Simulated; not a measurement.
## Two runs on Mg

System: Mg (P6₃/mmc, 4 atoms in the cell).
Method of the first run: DFT PBE, scalar-relativistic, plane waves, PAW, no spin polarisation.

The structure was built on a prototype by a generator; it need not be a known phase. Text and figures count atoms from 1; the logs count them from 0 in places.

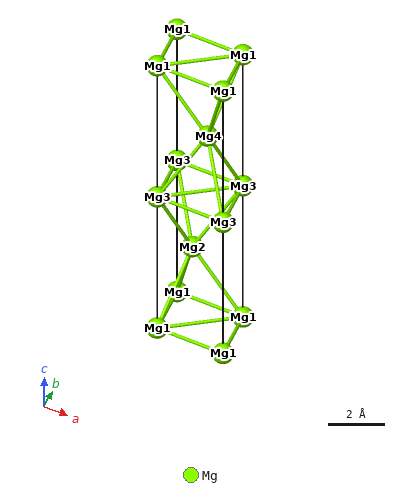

Fig. 1: The structure as given in the input (ball-and-stick view of the cell of the calculation, seen at an oblique angle; atoms are numbered from 1 in the order of the input). Near neighbours in the crystal (not all of them lie inside the picture): Mg has 12 Mg at 3.17 to 3.21 Å.

The input, the first run:
```yaml
crystal:
  lattice:
    - [3.2109577488, 0.0, 0.0]
    - [-1.6054788744, 2.7807709809, 0.0]
    - [0.0, 0.0, 10.3064129362]
  atoms:
    - { symbol: Mg, position: [0.0, 0.0, 0.0] }
    - { symbol: Mg, position: [0.3333333333, 0.6666666667, 0.25] }
    - { symbol: Mg, position: [0.0, 0.0, 0.5] }
    - { symbol: Mg, position: [0.6666666667, 0.3333333333, 0.75] }
basis:
  ecutwfc: 420
kpoints:
  mp_grid: { grid: [30, 30, 8] }
hamiltonian:
  xc: pbe
scf:
  occupations: { method: gaussian, width: 0.1 }
output:
  forces: true
  stress: true
  eigenvalues: true
```

Launched with:
```bash
dft run input.yaml --threads 1 --pin off --max-ram 2560MiB --backend cpu --events-out ev --progress --plain --runs-dir out
```

Hardware: 1 thread of Arm Neoverse V1, 24 GiB of memory available, shared host.

Output, shortened to warnings, some set-up lines, iterations and results (the first run):
```
Basis set: ecut = 420 eV, 1799 PW (Γ), exchange–correlation on 48×48×144 points (8 copies of the dense FFT grid, shifted against one another)
Symmetry: 24 space group operations
k-points: 455 of 7200
Initial density: superposition of atomic densities (neutral atoms: chi_scale 0, normalization atom), corrected by the library's trained network
[...]
SCF iter   1: F=—  HF=-7695.189797 eV  |F-HF|=—  |Δ(HF+E_count)|=         —  Δρ=8.19e-4  dr2=7.43e-4  ethr=1.77e-3  ⟨swp⟩=5.6  Hψ=48819  notcnv=0
SCF iter   2: F=—  HF=-7695.189532 eV  |F-HF|=—  |Δ(HF+E_count)|=   2.65e-4  Δρ=5.61e-4  dr2=3.70e-4  ethr=1.86e-6  ⟨swp⟩=1.7  Hψ=16690  notcnv=0
SCF iter   3: F=—  HF=-7695.189555 eV  |F-HF|=—  |Δ(HF+E_count)|=   2.31e-5  Δρ=1.38e-4  dr2=1.53e-5  ethr=9.25e-7  ⟨swp⟩=1.6  Hψ=11676  notcnv=0
SCF iter   4: F=—  HF=-7695.189559 eV  |F-HF|=—  |Δ(HF+E_count)|=   4.82e-6  Δρ=5.57e-5  dr2=2.00e-6  ethr=3.83e-8  ⟨swp⟩=2.1  Hψ=18279  notcnv=0
SCF iter   5: F=—  HF=-7695.189560 eV  |F-HF|=—  |Δ(HF+E_count)|=   1.82e-7  Δρ=1.84e-5  dr2=1.29e-7  ethr=4.99e-9  ⟨swp⟩=2.0  Hψ=19137  notcnv=0
SCF iter   6: F=-7695.189560 eV  HF=-7695.189560 eV  |F-HF|=1.86e-9  |Δ(HF+E_count)|=   1.27e-7  Δρ=2.35e-6  dr2=6.92e-9  ethr=2.50e-10  ⟨swp⟩=4.5  Hψ=35507  notcnv=0
SCF 1 converged in 6 iterations: F = -7695.189560 eV  dr2 = 6.92e-9
SCF converged after 6 iterations
Free energy (F): -7695.189560 eV
Harris-Foulkes:  -7695.189560 eV  (|F-HF|=1.86e-9)
Internal energy: -7695.181473 eV  (E = F + TS)
E sigma→0 (E₀):  -7695.185516 eV
Entropy (-TS):   -0.008086 eV (-2.022 meV/atom)
Fermi energy:    5.647904 eV
--- Per-component energies (eV) ---
  E_band       = -1430.555393
  E_kinetic    = 299.273085
  E_local      = -6485.262217  (includes V_loc(G=0)·N_el)
  E_nonlocal   = 382.836335
  E_hartree    = 2316.184421
  E_xc         = -113.609013
  E_vxc        = -146.556855  (∫ρ·V_xc dr)
  E_paw        = -1170.154281  (= ΣΔE_a)
  E_vpaw       = -113.215584  (= ΣTr[D̂ρ^β])
  E_aug_tail   = -0.000015  (compensation charges beyond the density's cutoff)
  E_ewald      = -2924.449790
  E_smearing   = -0.008086  (= −TS)
  E_closure    = 0.000000  (closes the sum)
  Σ components = -7695.189560   (vs F -7695.189560, Δ=0.00e0)
--- Forces (eV/Å), atoms counted from 1 ---
  atom   1  Mg    -0.00000000    -0.00000000     0.00000000
  atom   2  Mg     0.00000000     0.00000000    -0.00000000
  atom   3  Mg    -0.00000000     0.00000000     0.00000000
  atom   4  Mg     0.00000000    -0.00000000     0.00000000
  max |Σ_I F_I| component: 9.25e-18 eV/Å
--- Stress (GPa, compression-positive) ---
       -0.200499       0.000000       0.000000
       -0.000000      -0.200499       0.000000
        0.000000       0.000000       0.492311
  P = ⅓ Tr σ = 0.0304 GPa (0.304 kbar)
```

For the second run the input was changed thus:
```diff
-  mp_grid: { grid: [30, 30, 8] }
+  mp_grid: { grid: [14, 14, 3] }
```

What does this change do to the results?

The free energy of the second run is 4.7 meV per atom lower, which measures how much it depends on this numerical setting. The number of SCF iterations is the same. The irreducible k-points go from 455 to 48. On the same kind of shared host the second run took about 0.12 times as long.

Output, shortened to warnings, some set-up lines, iterations and results (the second run):
```
Basis set: ecut = 420 eV, 1799 PW (Γ), exchange–correlation on 48×48×144 points (8 copies of the dense FFT grid, shifted against one another)
Symmetry: 24 space group operations
k-points: 48 of 588
Initial density: superposition of atomic densities (neutral atoms: chi_scale 0, normalization atom), corrected by the library's trained network
[...]
SCF iter   1: F=—  HF=-7695.208716 eV  |F-HF|=—  |Δ(HF+E_count)|=         —  Δρ=8.15e-4  dr2=7.19e-4  ethr=1.77e-3  ⟨swp⟩=5.8  Hψ=5319  notcnv=0
SCF iter   2: F=—  HF=-7695.208505 eV  |F-HF|=—  |Δ(HF+E_count)|=   2.12e-4  Δρ=5.56e-4  dr2=3.57e-4  ethr=1.80e-6  ⟨swp⟩=1.5  Hψ=1663  notcnv=0
SCF iter   3: F=—  HF=-7695.208521 eV  |F-HF|=—  |Δ(HF+E_count)|=   1.67e-5  Δρ=1.02e-4  dr2=1.04e-5  ethr=8.91e-7  ⟨swp⟩=1.7  Hψ=1218  notcnv=0
SCF iter   4: F=—  HF=-7695.208531 eV  |F-HF|=—  |Δ(HF+E_count)|=   9.98e-6  Δρ=3.79e-5  dr2=1.09e-6  ethr=2.61e-8  ⟨swp⟩=2.3  Hψ=2047  notcnv=0
SCF iter   5: F=-7695.208532 eV  HF=-7695.208532 eV  |F-HF|=1.09e-8  |Δ(HF+E_count)|=   5.54e-7  Δρ=9.55e-6  dr2=5.29e-8  ethr=2.72e-9  ⟨swp⟩=2.3  Hψ=1830  notcnv=0
SCF iter   6: F=-7695.208532 eV  HF=-7695.208532 eV  |F-HF|=1.22e-9  |Δ(HF+E_count)|=   4.71e-9  Δρ=1.62e-6  dr2=3.28e-9  ethr=1.32e-10  ⟨swp⟩=2.5  Hψ=4505  notcnv=0
SCF 1 converged in 6 iterations: F = -7695.208532 eV  dr2 = 3.28e-9
SCF converged after 6 iterations
Free energy (F): -7695.208532 eV
Harris-Foulkes:  -7695.208532 eV  (|F-HF|=1.22e-9)
Internal energy: -7695.200684 eV  (E = F + TS)
E sigma→0 (E₀):  -7695.204608 eV
Entropy (-TS):   -0.007848 eV (-1.962 meV/atom)
Fermi energy:    5.662329 eV
--- Per-component energies (eV) ---
  E_band       = -1430.518897
  E_kinetic    = 299.256688
  E_local      = -6485.355692  (includes V_loc(G=0)·N_el)
  E_nonlocal   = 382.869785
  E_hartree    = 2316.255927
  E_xc         = -113.611716
  E_vxc        = -146.560767  (∫ρ·V_xc dr)
  E_paw        = -1170.165871  (= ΣΔE_a)
  E_vpaw       = -113.239738  (= ΣTr[D̂ρ^β])
  E_aug_tail   = -0.000015  (compensation charges beyond the density's cutoff)
  E_ewald      = -2924.449790
  E_smearing   = -0.007848  (= −TS)
  E_closure    = -0.000000  (closes the sum)
  Σ components = -7695.208532   (vs F -7695.208532, Δ=0.00e0)
--- Forces (eV/Å), atoms counted from 1 ---
  atom   1  Mg    -0.00000000    -0.00000000    -0.00000000
  atom   2  Mg    -0.00000000     0.00000000    -0.00000000
  atom   3  Mg    -0.00000000    -0.00000000     0.00000000
  atom   4  Mg     0.00000000    -0.00000000     0.00000000
  max |Σ_I F_I| component: 4.63e-18 eV/Å
--- Stress (GPa, compression-positive) ---
       -0.221500       0.000000       0.000000
       -0.000000      -0.221500       0.000000
        0.000000       0.000000       0.592065
  P = ⅓ Tr σ = 0.0497 GPa (0.497 kbar)
```

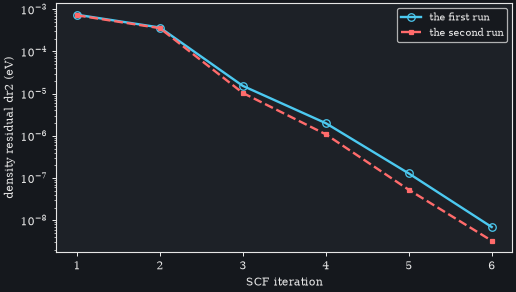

Fig. 2: Convergence of the two runs: density residual dr2 against the SCF iteration. The first run takes 6 iterations in all, and the second run takes 6.

The two runs side by side:

```csv
quantity,the first run,the second run
outcome,converged,converged
free energy per atom (eV),−1923.7974,−1923.8021
"energy per atom, smearing taken to zero (eV)",−1923.7964,−1923.8012
gap on the mesh (eV),0.00,0.00
pressure (GPa),0.03,0.05
largest force (eV/Å),0.000,0.000
SCF iterations,6,6
irreducible k-points,455,48
plane waves at Γ,1799,1799
wall time (shared host),31 s,3.8 s
```

For the second run: These settings are looser than, or depart from, a standard set-up, so the numbers are not reference values for this system.
